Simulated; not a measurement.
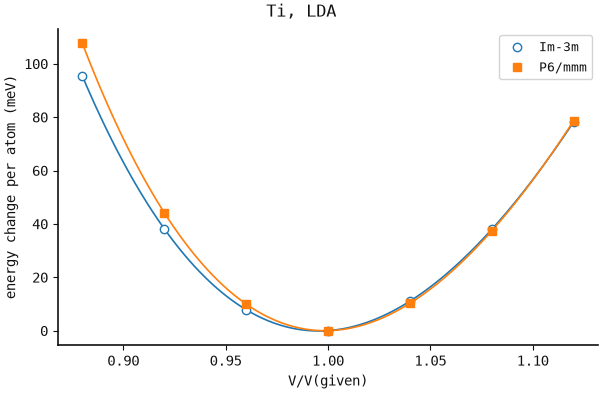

Plotted: energy change per atom against V/V(given), with one curve for each structure, for Ti. Each energy curve has its own zero, so the curves don't rank the structures.

How it was computed, with an electronic-structure code: plane-wave DFT, scalar-relativistic PAW made under PBE with cores redone for the functional, no dispersion; the given relaxed cell is scaled uniformly, energy at zero smearing counts from the unscaled cell, pressure at the given Fermi-Dirac smearing is positive in compression. Level: LDA, no spin polarisation.

```json
{"setting": "wave cutoff", "value": "420 eV"}
{"setting": "smearing width", "value": "0.1 eV"}
```

Settings that differ: Im-3m: k mesh 16×16×16; P6/mmm: k mesh 9×9×13; V(given) differs: Im-3m 15.91 Å³/atom, P6/mmm 15.86 Å³/atom.

### Order the curves by fitted bulk modulus, smallest first.

Im-3m 120, P6/mmm 128 GPa.

The computed values:

Im-3m:
```tsv
V/V(given)	energy change per atom (meV)
0.88	95.37
0.92	38.24
0.96	7.85
1.00	0.00
1.04	11.07
1.08	38.01
1.12	78.23
```

P6/mmm:
```tsv
V/V(given)	energy change per atom (meV)
0.88	108
0.92	44
0.96	10
1.00	0
1.04	10
1.08	37
1.12	79
```

Time and hardware: 14 timed runs behind this took 0.61 to 4.1 s of wall time each (median 1.5 s), on 2 threads of Arm Neoverse V2 (where recorded). Some hosts were shared, so the times are rough. The program was a development build.
